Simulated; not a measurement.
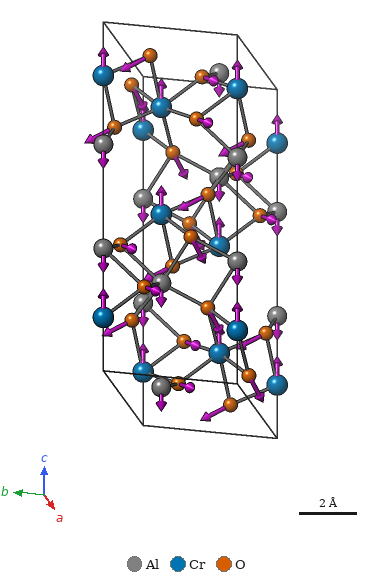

One vibrational mode of solid AlCrO$_{3}$ (a generated structure) at the zone centre. The purple arrows are the displacements of the atoms (eigenvector over the root of the mass), of arbitrary overall length and sign. The picture is a ball-and-stick view of the conventional cell (3 times the calculation's cell), seen from a free direction. Lengths and directions refer to the drawn axes.

All numbers below come from DFT PBE, scalar-relativistic, plane waves, PAW.

Input
```yaml
crystal:
  lattice:
    - [2.4355168698, 1.4061463204, 4.5213182888]
    - [-2.4355168698, 1.4061463204, 4.5213182888]
    - [0.0, -2.8122926408, 4.5213182888]
  atoms:
    - { symbol: Al, position: [0.3508129611, 0.3508129611, 0.3508129611] }
    - { symbol: Al, position: [0.649187039, 0.649187039, 0.649187039] }
    - { symbol: Cr, position: [0.1533698016, 0.1533698016, 0.1533698016], spin: -2.52 }
    - { symbol: Cr, position: [0.8466301976, 0.8466301976, 0.8466301976], spin: 2.52 }
    - { symbol: O, position: [0.2620293419, 0.555633916, 0.942370835] }
    - { symbol: O, position: [0.555633916, 0.942370835, 0.2620293419] }
    - { symbol: O, position: [0.942370835, 0.2620293419, 0.555633916] }
    - { symbol: O, position: [0.737970657, 0.4443660842, 0.0576291667] }
    - { symbol: O, position: [0.4443660842, 0.0576291667, 0.737970657] }
    - { symbol: O, position: [0.0576291667, 0.737970657, 0.4443660842] }
basis:
  ecutwfc: 420
kpoints:
  mp_grid: { grid: [6, 6, 6] }
hamiltonian:
  xc: pbe
scf:
  occupations: { method: gaussian, width: 0.02 }
output:
  eigenvalues: true
  populations: true
magnetization:
  spin_polarized: true
phonons:
  method: dfpt
  dielectric: true
  rigid_motions: translations
  eigenvectors: true
  qmesh: [2, 2, 2]
  temperatures: { t_max: 1000, t_step: 100 }
  qpath:
    path:
      - [[0.0, 0.0, 0.0], [-0.5, -0.5, -0.5], [-0.5, -0.23114883, -0.76885117]]
      - [[-0.23114883, 0.23114883, -0.5], [0.0, 0.0, -0.5], [0.0, 0.0, 0.0], [0.0, 0.36557442, -0.36557442]]
      - [[-0.36557442, 0.0, -0.63442558], [-0.5, 0.0, -0.5], [0.0, 0.0, 0.0]]
    npoints: 8
```

Launched with:
```bash
dft run input.yaml --threads 4 --pin off --max-ram 8192MiB --backend cpu --events-out ev --progress --plain --runs-dir out
```

Frequencies are those without the non-analytic (LO–TO) term.

Give the symmetry, activity and frequency of this mode.

This is the A_u mode at 64.5 meV, optical level 13 of 18, counted from below, infrared-active by symmetry. It stretches the Cr–O bonds (1.99 Å); the kinetic energy is shared as O 52 %, Cr 36 %, Al 12 %. Its infrared intensity is 8.9 (D/Å)²/amu.

Time and hardware: the PBE phonon run behind this took 55 min (wall time) on 4 threads of Intel Xeon at 2.7 GHz, with a peak memory of 3.3 GiB. The host was shared with other jobs. The program was a development build.
